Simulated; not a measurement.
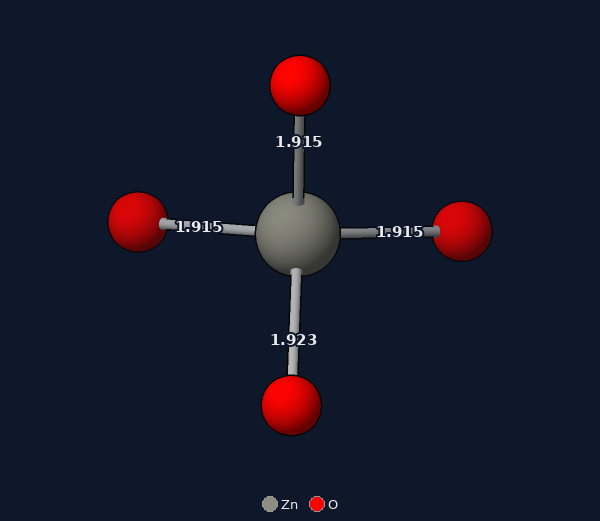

The surroundings of site Zn1 (at 0.333, 0.667, 0.810) in ZnO (P6_3mc), with bond lengths in Å.

Source of the atomic positions: coordinates from a relaxation at fixed volume with DFT PBE, scalar-relativistic, plane waves, PAW; the starting structure was generated, so it need not be a known form of this composition.

```yaml
crystal:
  lattice:
    - [3.14309, 0.00000, 0.00000]
    - [-1.57154, 2.72200, 0.00000]
    - [0.00000, 0.00000, 5.07151]
  atoms:
    - { symbol: Zn, position: [0.33333, 0.66667, 0.81045] }
    - { symbol: Zn, position: [0.66667, 0.33333, 0.31045] }
    - { symbol: O, position: [0.66667, 0.33333, 0.68956] }
    - { symbol: O, position: [0.33333, 0.66667, 0.18956] }
```

Bond valence s = exp((R0 − d)/b), R0 fitted to published crystal structures with b = 0.37 Å; R0 in Å: Zn2+–O 1.689.

**Calculate the bond-valence sum of Zn1 from the bonds drawn.**

3 × 0.543 + 1 × 0.531 = 2.16 v.u., against a formal valence of 2: overbonded (bonds short for this ion) by 0.16.

**And over the whole structure?**

```csv
site,"x, y, z",formal valence,bond-valence sum,difference
Zn1,"0.333, 0.667, 0.810",+2,2.22,0.22
O1,"0.667, 0.333, 0.690",−2,2.22,0.22
```

These sums include all anions within 5 Å. The global instability index (root mean square of the differences over all atoms) is 0.22 v.u.: above 0.2, which by the usual rule of thumb marks a strained structure, or a parameter that doesn't suit the bond. Cells relaxed with PBE tend to have slightly long bonds, which would lower such sums; a cell held at other lengths needn't follow.

The PBE fixed-volume relaxation behind this (4 atoms in its input) took 14 s on one thread of Arm Neoverse V1, with a peak memory of 0.35 GiB. Command: `dft run input.yaml --threads 1 --pin off --max-ram 2048MiB --backend cpu --events-out ev --progress --plain --runs-dir out`. The host was shared, so the time is rough. The program was a development build.
